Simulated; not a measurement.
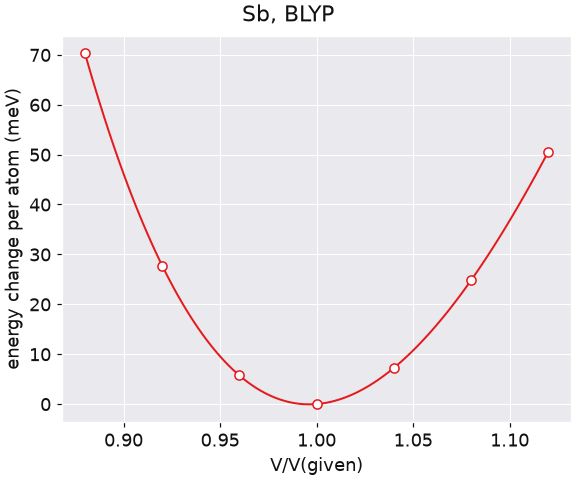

The picture above shows the energy change per atom against V/V(given) for Sb, space group P6/mmm (No. 191).

Structure:
```
CELL_PARAMETERS angstrom
5.63369 0.00000 0.00000
-2.81685 4.87892 0.00000
0.00000 0.00000 3.32926
ATOMIC_POSITIONS crystal
Sb 0.00000 0.00000 0.00000
Sb 0.33333 0.66667 0.50000
Sb 0.66667 0.33333 0.50000
```

Computed with an electronic-structure code: plane-wave DFT, scalar-relativistic PAW made under PBE with cores redone for the functional, no dispersion; the given relaxed cell is scaled uniformly, energy at zero smearing counts from the unscaled cell, pressure at the given Fermi-Dirac smearing is positive in compression. Level: BLYP, no spin polarisation.

```tsv
setting	value
wave cutoff	420 eV
smearing width	0.1 eV
k mesh	7×7×11
```

V(given) is 30.50 Å³/atom.

This calculation gives: equilibrium volume 30.39 Å³/atom and bulk modulus 43.1 GPa.

Now the level changes from BLYP to RPBE, each curve being scaled from that level's own relaxed cell. The second calculation uses k mesh 8×8×11. How do these quantities change?

The equilibrium volume falls from 30.39 to 28.12 Å³/atom (−7.5 %) and the bulk modulus rises from 43.1 to 55.2 GPa (+28 %).

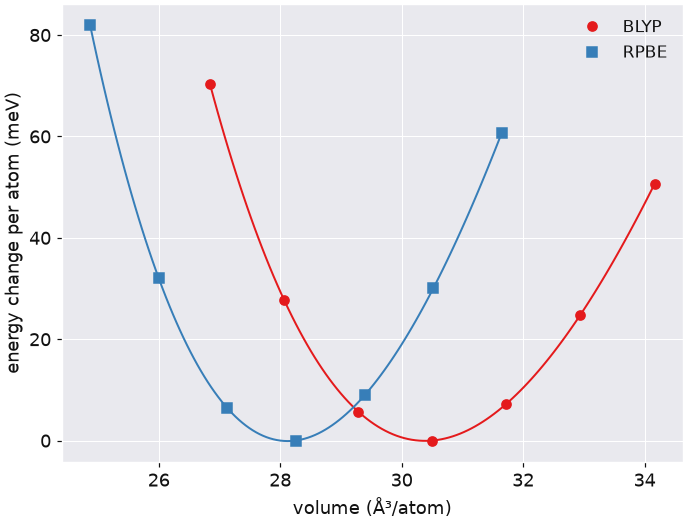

The two results together.

V0 and the bulk modulus come from third-order Birch–Murnaghan fits.

Wall-clock times with 3 atoms in the input: RPBE equation of state (7 runs), 2.9 to 4.9 s each on 2 threads (processor not recorded); BLYP equation of state (7 runs), 2.9 to 4.8 s each on 2 threads of Arm Neoverse V1. This isn't a like-for-like benchmark. Some hosts were shared with other jobs. The program was a development build.
